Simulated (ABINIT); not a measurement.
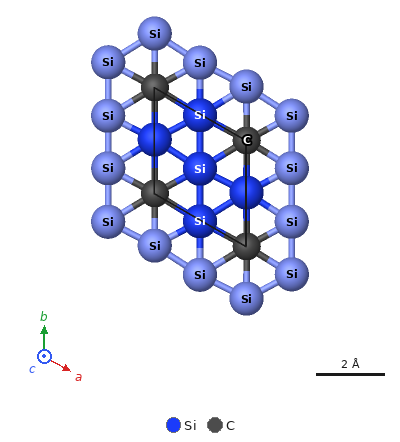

**Figure 1.** The structure as given in the input (ball-and-stick view of the cell of the calculation, along the c axis; neighbours outside the cell are drawn fainter). An atom can appear more than once, as a periodic image. Near neighbours in the periodic cell (some may lie outside the picture): Si has 2 C at 1.53 to 1.63 Å and 4 Si at 1.53 to 1.63 Å; C has 6 Si at 1.53 to 1.63 Å.

# Run report: Si$_{3}$C, phonon calculation (part 1 of 4)

- system: Si$_{3}$C (P1, 4 atoms in the cell)
- method: Kohn-Sham DFT of a periodic cell, PBE with D3(BJ), JTH PAW PBE v2.0, no spin polarisation (ABINIT 10.8.3)

The structure was made by a generator; it need not be a known phase.

## Log
```
.Version 10.8.3 of ABINIT
 DATASET    1 : space group P1 (#  1); Bravais aP (primitive triclinic)
================================================================================
 Values of the parameters that define the memory need for DATASET  1.
     intxc =       0    ionmov =       0      iscf =      17    lmnmax =       8
     lnmax =       4     mgfft =      30  mpssoang =       2    mqgrid =    3001
     natom =       4  nloc_mem =       2    nspden =       1   nspinor =       1
    nsppol =       1      nsym =       1    n1xccc =       1    ntypat =       2
    occopt =       3   xclevel =       2
       mpw =         660          nfft =       17280          nkpt =         132
 PAW method is used; the additional fine FFT grid is defined by:
   mgfftf=        40    nfftf =     36000
================================================================================
================================================================================

 DATASET    2 : space group P1 (#  1); Bravais aP (primitive triclinic)
================================================================================
 Values of the parameters that define the memory need for DATASET  2 (RF).
     intxc =       0      iscf =       7    lmnmax =       8     lnmax =       4
     mgfft =      30  mpssoang =       2    mqgrid =    3001     natom =       4
  nloc_mem =       2    nspden =       1   nspinor =       1    nsppol =       1
      nsym =       1    n1xccc =       1    ntypat =       2    occopt =       3
   xclevel =       2
      nfft =       17280          nkpt =         132
================================================================================
================================================================================

--------------------------------------------------------------------------------
------------- Echo of variables that govern the present computation ------------
--------------------------------------------------------------------------------
 -outvars: echo values of preprocessed input variables --------
            acell      1.0000000000E+00  1.0000000000E+00  1.0000000000E+00 Bohr
              amu      2.80855000E+01  1.20110000E+01
          chkprim           0
      chksymtnons           0
             ecut      1.40000000E+01 Hartree
           getwfk1          0
           getwfk2          1
             iscf1         17
             iscf2          7
                       outvar_i_n : Printing only first  50 k-points.
              ixc          11
           jdtset        1    2
                       outvar_i_n : Printing only first  50 k-points.
           kptopt1          1
           kptopt2          2
         kptrlatt        8    0    0      0    8    0      0    0    4
          kptrlen      3.35814754E+01
            natom           4
            nband          16
           nbdbuf1          4
           nbdbuf2          2
           ndtset           2
            ngfft          24      24      30
          ngfftdg          30      30      40
             nkpt         132
            nline1          6
            nline2          4
           nnsclo           2
             nqpt1          0
             nqpt2          1
            nstep          80
             nsym           1
           ntypat           2
                       prtocc : prtvol=0, do not print more k-points.
           occopt           3
        optdriver1          0
        optdriver2          1
        pawecutdg      2.80000000E+01 Hartree
          pawovlp     -1.0000000000E+00
         pawxcdev           0
           prtden           0
        prtebands           0
           prteig           0
            prtwf1          1
            prtwf2          0
           rfphon1          0
           rfphon2          1
            rprim      5.9587069795E+00  0.0000000000E+00  0.0000000000E+00
                      -2.9793534897E+00  5.1603916301E+00  0.0000000000E+00
                       0.0000000000E+00  0.0000000000E+00  8.3953688452E+00
          spgroup           1
           tolsym      1.00000000E-06
           tolvrs1     1.00000000E-11
           tolvrs2     1.00000000E-06
           tolwfr1     1.00000000E-14
           tolwfr2     0.00000000E+00
           tsmear      1.83746611E-03 Hartree
            typat      1  1  1  2
           useylm           1
           vdw_xc           7
                       outvars : Printing only first  50 k-points.
           xangst      1.5942182342E+00 -3.1368259052E-02  2.1973464596E+00
                      -7.8947913250E-01  1.4002362657E+00  2.2131000534E+00
                       8.0976374493E-01  1.3215084074E+00  2.2298221424E+00
                       1.6978469680E-02  1.6119686009E-02  2.2122070832E+00
            xcart      3.0126358476E+00 -5.9277418655E-02  4.1523830123E+00
                      -1.4918993426E+00  2.6460630538E+00  4.1821529902E+00
                       1.5302317046E+00  2.4972889631E+00  4.2137531586E+00
                       3.2084657731E-02  3.0461791792E-02  4.1804655211E+00
             xred      4.9984200000E-01 -1.1487000000E-02  4.9460400000E-01
                       6.0090000000E-03  5.1276400000E-01  4.9815000000E-01
                       4.9877300000E-01  4.8393400000E-01  5.0191400000E-01
                       8.3360000000E-03  5.9030000000E-03  4.9794900000E-01
            znucl       14.00000    6.00000

================================================================================

 chkinp: Checking input parameters for consistency, jdtset=   1.

 chkinp: Checking input parameters for consistency, jdtset=   2.

================================================================================
== DATASET  1 ==================================================================

--- !DatasetInfo
iteration_state: {dtset: 1, }
dimensions: {natom: 4, nkpt: 132, mband: 16, nsppol: 1, nspinor: 1, nspden: 1, mpw: 660, }
cutoff_energies: {ecut:  14.0, pawecutdg:  28.0, }
electrons: {nelect:   1.60000000E+01, charge:   0.00000000E+00, occopt:   3.00000000E+00, tsmear:   1.83746611E-03, }
meta: {optdriver: 0, ionmov: 0, optcell: 0, iscf: 17, paral_kgb: 0, }
...

 Exchange-correlation functional for the present dataset will be:
  GGA: Perdew-Burke-Ernzerhof functional - ixc=11
  J.P.Perdew, K.Burke, M.Ernzerhof, PRL 77, 3865 (1996)

 Real(R)+Recip(G) space primitive vectors, cartesian coordinates (Bohr,Bohr^-1):
 R(1)=  5.9587070  0.0000000  0.0000000  G(1)=  0.1678216  0.0968919  0.0000000
 R(2)= -2.9793535  5.1603916  0.0000000  G(2)=  0.0000000  0.1937837  0.0000000
 R(3)=  0.0000000  0.0000000  8.3953688  G(3)=  0.0000000  0.0000000  0.1191133
 Unit cell volume ucvol=  2.5815139E+02 bohr^3
 Angles (23,13,12)=  9.00000000E+01  9.00000000E+01  1.20000000E+02 degrees

 Coarse grid specifications (used for wave-functions):

 getcut: wavevector=  0.0000  0.0000  0.0000  ngfft=  24  24  30
         ecut(hartree)=     14.000   => boxcut(ratio)=   2.12155

 Fine grid specifications (used for densities):

 getcut: wavevector=  0.0000  0.0000  0.0000  ngfft=  30  30  40
         ecut(hartree)=     28.000   => boxcut(ratio)=   2.00021

--- Pseudopotential description ------------------------------------------------
- pspini: atom type   1  psp file is ./Si.GGA_PBE-JTH.xml
 Pseudopotential format is: paw10
 basis_size (lnmax)=  4 (lmn_size=  8), orbitals=   0   0   1   1
 Spheres core radius: rc_sph= 1.90944987
 Shapefunction is BESSEL type: shapef(r,l)=aa(1,l)*jl(q(1,l)*r)+aa(2,l)*jl(q(2,l)*r)
 Radius for shape functions =  1.60149249
 Compensation charge density is not taken into account in XC energy/potential

- pspini: atom type   2  psp file is ./C.GGA_PBE-JTH.xml
 Pseudopotential format is: paw10
 basis_size (lnmax)=  4 (lmn_size=  8), orbitals=   0   0   1   1
 Spheres core radius: rc_sph= 1.50736703
 Shapefunction is SIN type: shapef(r)=[sin(pi*r/rshp)/(pi*r/rshp)]**2
 Radius for shape functions =  1.30052589
 Compensation charge density is not taken into account in XC energy/potential

   2.97137742E+02                                ecore*ucvol(ha*bohr**3)
--------------------------------------------------------------------------------

================================================================================

--- !BeginCycle
iteration_state: {dtset: 1, }
solver: {iscf: 17, nstep: 80, nline: 6, wfoptalg: 10, }
tolerances: {tolwfr: 1.00E-14, tolvrs: 1.00E-11, }
...

     iter   Etot(hartree)      deltaE(h)  residm     nres2
 ETOT  1  -16.060379344266    -1.606E+01 3.735E-01 3.952E+01
 ETOT  2  -15.791375558069     2.690E-01 1.819E-03 3.923E+00
 ETOT  3  -15.741642413415     4.973E-02 9.848E-05 4.106E-01
 ETOT  4  -15.738016639677     3.626E-03 1.385E-06 8.753E-02
 ETOT  5  -15.737567999982     4.486E-04 3.563E-07 1.289E-02
 ETOT  6  -15.737670190472    -1.022E-04 4.428E-08 9.165E-04
 ETOT  7  -15.737701248479    -3.106E-05 8.942E-09 4.635E-05
 ETOT  8  -15.737703097833    -1.849E-06 4.751E-10 2.161E-06
 ETOT  9  -15.737703270583    -1.727E-07 9.157E-12 5.850E-08
 ETOT 10  -15.737703271874    -1.291E-09 3.185E-13 1.319E-09
 ETOT 11  -15.737703272003    -1.288E-10 9.988E-15 1.917E-10
 ETOT 12  -15.737703272017    -1.414E-11 9.994E-15 9.685E-12

 At SCF step   12  max residual=  9.99E-15 < tolwfr=  1.00E-14 AND nres2   =  9.68E-12 < tolvrs=  1.00E-11 =>converged.

 Cartesian components of stress tensor (hartree/bohr^3)
  sigma(1 1)= -2.46148539E-02  sigma(3 2)=  4.78643885E-06
  sigma(2 2)= -2.46790408E-02  sigma(3 1)=  2.83783752E-05
  sigma(3 3)=  4.00463613E-04  sigma(2 1)= -1.58755908E-04

--- !ResultsGS
iteration_state: {dtset: 1, }
comment   : Summary of ground state results
lattice_vectors:
- [  5.9587070,   0.0000000,   0.0000000, ]
- [ -2.9793535,   5.1603916,   0.0000000, ]
- [  0.0000000,   0.0000000,   8.3953688, ]
lattice_lengths: [   5.95871,    5.95871,    8.39537, ]
lattice_angles: [ 90.000,  90.000, 120.000, ] # degrees, (23, 13, 12)
lattice_volume:   2.5815139E+02
convergence: {deltae: -1.414E-11, res2:  9.685E-12, residm:  9.994E-15, diffor: null, }
etotal    :  -1.57377033E+01
entropy   :   0.00000000E+00
fermie    :   4.26629226E-01
cartesian_stress_tensor: # hartree/bohr^3
- [ -2.46148539E-02,  -1.58755908E-04,   2.83783752E-05, ]
- [ -1.58755908E-04,  -2.46790408E-02,   4.78643885E-06, ]
- [  2.83783752E-05,   4.78643885E-06,   4.00463613E-04, ]
pressure_GPa:   4.7950E+02
xred      :
- [  4.9984E-01,  -1.1487E-02,   4.9460E-01, Si]
- [  6.0090E-03,   5.1276E-01,   4.9815E-01, Si]
- [  4.9877E-01,   4.8393E-01,   5.0191E-01, Si]
- [  8.3360E-03,   5.9030E-03,   4.9795E-01,  C]
cartesian_forces: # hartree/bohr
- [  1.48813554E-01,   1.26910617E-01,  -3.56702646E-02, ]
- [ -6.20274721E-03,  -1.58515649E-01,  -2.23262442E-04, ]
- [ -9.33918600E-02,   7.66263120E-02,   3.68933482E-02, ]
- [ -4.92189471E-02,  -4.50212798E-02,  -9.99821248E-04, ]
force_length_stats: {min:   6.67114685E-02, max:   1.98806807E-01, mean:   1.37616877E-01, }
...

 Integrated electronic density in atomic spheres:
 ------------------------------------------------
 Atom  Sphere_radius  Integrated_density
    1        1.90945          3.70120052
    2        1.90945          3.70190706
    3        1.90945          3.69694482
    4        1.50737          3.56713527

================================================================================

 ----iterations are completed or convergence reached----

 Mean square residual over all n,k,spin=   30.764E-16; max=  99.937E-16
 reduced coordinates (array xred) for    4 atoms
       0.499842000000     -0.011487000000      0.494604000000
       0.006009000000      0.512764000000      0.498150000000
       0.498773000000      0.483934000000      0.501914000000
       0.008336000000      0.005903000000      0.497949000000
 rms dE/dt=  4.5773E-01; max dE/dt=  7.9974E-01; dE/dt below (all hartree)
    1      -0.886209729843     -0.211325056273      0.300647732888
    2       0.037486987733      0.799737897394      0.003057075690
    3       0.557021362578     -0.673453897255     -0.308550561325
    4       0.293807918081      0.085902039661      0.009576573298

 cartesian coordinates (angstrom) at end:
    1      1.59421823420905    -0.03136825905208     2.19734645956519
    2     -0.78947913250447     1.40023626574220     2.21310005344154
    3      0.80976374492710     1.32150840742659     2.22982214237289
    4      0.01697846967957     0.01611968600892     2.21220708323027

 cartesian forces (hartree/bohr) at end:
    1      0.14881355427122     0.12691061673838    -0.03567026455562
    2     -0.00620274721057    -0.15851564894578    -0.00022326244231
    3     -0.09339185998834     0.07662631201558     0.03689334824634
    4     -0.04921894707231    -0.04502127980818    -0.00099982124841
 frms,max,avg= 8.4209586E-02 1.5851565E-01  -8.838E-05 -9.274E-05 -1.409E-04 h/b

 cartesian forces (eV/Angstrom) at end:
    1      7.65230063431597     6.52600630180881    -1.83423875212163
    2     -0.31895808581689    -8.15120240167130    -0.01148061638112
    3     -4.80240252931691     3.94028338959928     1.89713224423755
    4     -2.53094001918218    -2.31508728973679    -0.05141287573480
 frms,max,avg= 4.3302310E+00 8.1512024E+00  -4.545E-03 -4.769E-03 -7.244E-03 e/A
 length scales=  1.000000000000  1.000000000000  1.000000000000 bohr
              =  0.529177210544  0.529177210544  0.529177210544 angstroms
 Fermi (or HOMO) energy (hartree) =   0.42663   Average Vxc (hartree)=  -0.39869
 Eigenvalues (hartree) for nkpt= 132  k points:
 kpt#   1, nband= 16, wtk=  0.00391, kpt=  0.0000  0.0000  0.0000 (reduced coord)
  -0.45531   -0.03523   -0.03296   -0.01357    0.10711    0.12352    0.35392    0.39651
   0.39821    0.50598    0.51174    0.63732    0.63935    0.76440    0.76485    0.88683
      occupation numbers for kpt#   1
   2.00000    2.00000    2.00000    2.00000    2.00000    2.00000    2.00000    2.00000
   2.00000    0.00000    0.00000    0.00000    0.00000    0.00000    0.00000    0.00000
 prteigrs : prtvol=0 or 1, do not print more k-points.

--- !EnergyTerms
iteration_state     : {dtset: 1, }
comment             : Components of total free energy in Hartree
kinetic             :  1.29236017477704E+01
hartree             :  1.05108842028205E+01
xc                  : -1.10108457106370E+01
Ewald energy        : -8.64685504395765E+00
psp_core            :  1.15102126084766E+00
local_psp           : -2.87079955260254E+01
PAW spherical_terms :  8.10948299289294E+00
VdWaals_dft_d       : -6.67036886724732E-02
internal            : -1.57374097649611E+01
'-kT*entropy'       : -2.93994472991624E-04
total_energy        : -1.57377037594341E+01
total_energy_eV     : -4.28244735622789E+02
...

--- !EnergyTermsDC
iteration_state     : {dtset: 1, }
comment             : '"Double-counting" decomposition of free energy'
band_energy         :  6.19355232154308E-01
Ewald energy        : -8.64685504395765E+00
psp_core            :  1.15102126084766E+00
xc_dc               : -1.20795573427614E+01
PAW spherical_terms :  3.28533030484560E+00
VdWaals_dft_d       : -6.67036886724732E-02
internal            : -1.57374092775440E+01
'-kT*entropy'       : -2.93994472991624E-04
total_energy_dc     : -1.57377032720170E+01
total_energy_dc_eV  : -4.28244722359493E+02
...

--- !EnergyTermsWithPAWCore
iteration_state     : {dtset: 1, }
comment             : 'Components of total free energy, including PAW core contributions'
Total energy        : -9.06242105714934E+02
Total energy DC     : -9.06242105227517E+02
Total energy (eV)   : -2.46601039709802E+04
Total energy DC (eV): -2.46601039577169E+04
...

 Cartesian components of stress tensor (hartree/bohr^3)
  sigma(1 1)= -2.46148539E-02  sigma(3 2)=  4.78643885E-06
  sigma(2 2)= -2.46790408E-02  sigma(3 1)=  2.83783752E-05
  sigma(3 3)=  4.00463613E-04  sigma(2 1)= -1.58755908E-04

-Cartesian components of stress tensor (GPa)         [Pressure=  4.7950E+02 GPa]
- sigma(1 1)= -7.24194003E+02  sigma(3 2)=  1.40821893E-01
- sigma(2 2)= -7.26082447E+02  sigma(3 1)=  8.34920624E-01
- sigma(3 3)=  1.17820463E+01  sigma(2 1)= -4.67076006E+00

================================================================================
== DATASET  2 ==================================================================

--- !DatasetInfo
iteration_state: {dtset: 2, }
dimensions: {natom: 4, nkpt: 132, mband: 16, nsppol: 1, nspinor: 1, nspden: 1, mpw: 660, }
cutoff_energies: {ecut:  14.0, pawecutdg:  28.0, }
electrons: {nelect:   1.60000000E+01, charge:   0.00000000E+00, occopt:   3.00000000E+00, tsmear:   1.83746611E-03, }
meta: {optdriver: 1, rfphon: 1, }
...

 mkfilename : getwfk/=0, take file _WFK from output of DATASET   1.

 Exchange-correlation functional for the present dataset will be:
  GGA: Perdew-Burke-Ernzerhof functional - ixc=11
  J.P.Perdew, K.Burke, M.Ernzerhof, PRL 77, 3865 (1996)

 Real(R)+Recip(G) space primitive vectors, cartesian coordinates (Bohr,Bohr^-1):
 R(1)=  5.9587070  0.0000000  0.0000000  G(1)=  0.1678216  0.0968919  0.0000000
 R(2)= -2.9793535  5.1603916  0.0000000  G(2)=  0.0000000  0.1937837  0.0000000
 R(3)=  0.0000000  0.0000000  8.3953688  G(3)=  0.0000000  0.0000000  0.1191133
 Unit cell volume ucvol=  2.5815139E+02 bohr^3
 Angles (23,13,12)=  9.00000000E+01  9.00000000E+01  1.20000000E+02 degrees
 setup1 : take into account q-point for computing boxcut.

 Coarse grid specifications (used for wave-functions):

 getcut: wavevector=  0.0000  0.0000  0.0000  ngfft=  24  24  30
         ecut(hartree)=     14.000   => boxcut(ratio)=   2.12155

 Fine grid specifications (used for densities):

 getcut: wavevector=  0.0000  0.0000  0.0000  ngfft=  30  30  40
         ecut(hartree)=     28.000   => boxcut(ratio)=   2.00021
--------------------------------------------------------------------------------

 ==>  initialize data related to q vector <==
```

Time and hardware: the PBE+D3(BJ) phonon run behind this took 13 min (wall time) on one thread of Intel Xeon 6975P-C (Granite Rapids). The host was shared with other jobs.
